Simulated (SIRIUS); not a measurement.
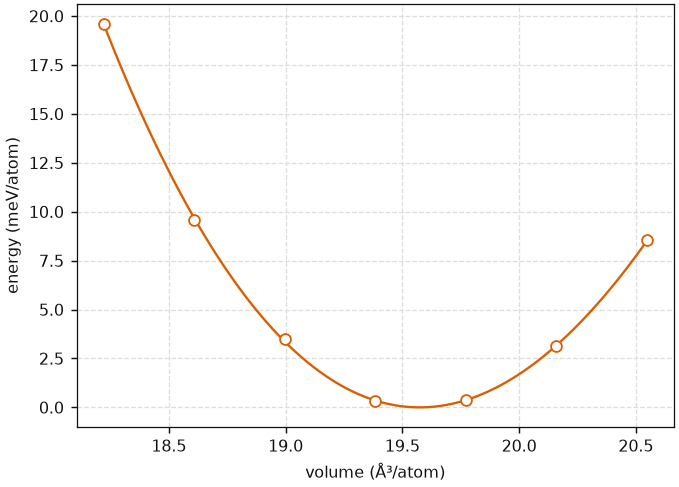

The picture above shows the energy against volume for Ge, space group I4/mmm (No. 139).

Cell as given: a = 2.947 Å, b = 2.947 Å, c = 2.947 Å, α = 113.84°, β = 113.84°, γ = 101.06°; 1 atom.

Computed with SIRIUS 7.12.0: all-electron LAPW DFT, no spin polarisation; energies at scaled volumes of the given cell, shape and fractions fixed, counted from the fit's minimum, third-order Birch-Murnaghan fit. Level: PBE.

k mesh 12×12×12; occupations Fermi–Dirac; smearing width 0.05 eV; potentials all electron FP LAPW; program settings basis apw+lo standard, gk cutoff 3.5 1/bohr, pw cutoff 20 1/bohr.

Tabulate the plotted points.

```json
{"volume (Å³/atom)": "18.22", "energy (meV/atom)": "19.61"}
{"volume (Å³/atom)": "18.61", "energy (meV/atom)": "9.57"}
{"volume (Å³/atom)": "19.00", "energy (meV/atom)": "3.47"}
{"volume (Å³/atom)": "19.38", "energy (meV/atom)": "0.31"}
{"volume (Å³/atom)": "19.77", "energy (meV/atom)": "0.39"}
{"volume (Å³/atom)": "20.16", "energy (meV/atom)": "3.13"}
{"volume (Å³/atom)": "20.55", "energy (meV/atom)": "8.53"}
```

Limits of the calculation: the atomic fractions, and in a volume scan the shape, are frozen while scaling, which makes layered, chain and framework solids too stiff.

Timing: the PBE equation of state behind this took 3.3 min of wall time on one thread of Arm Neoverse V1. The host was shared with other jobs.
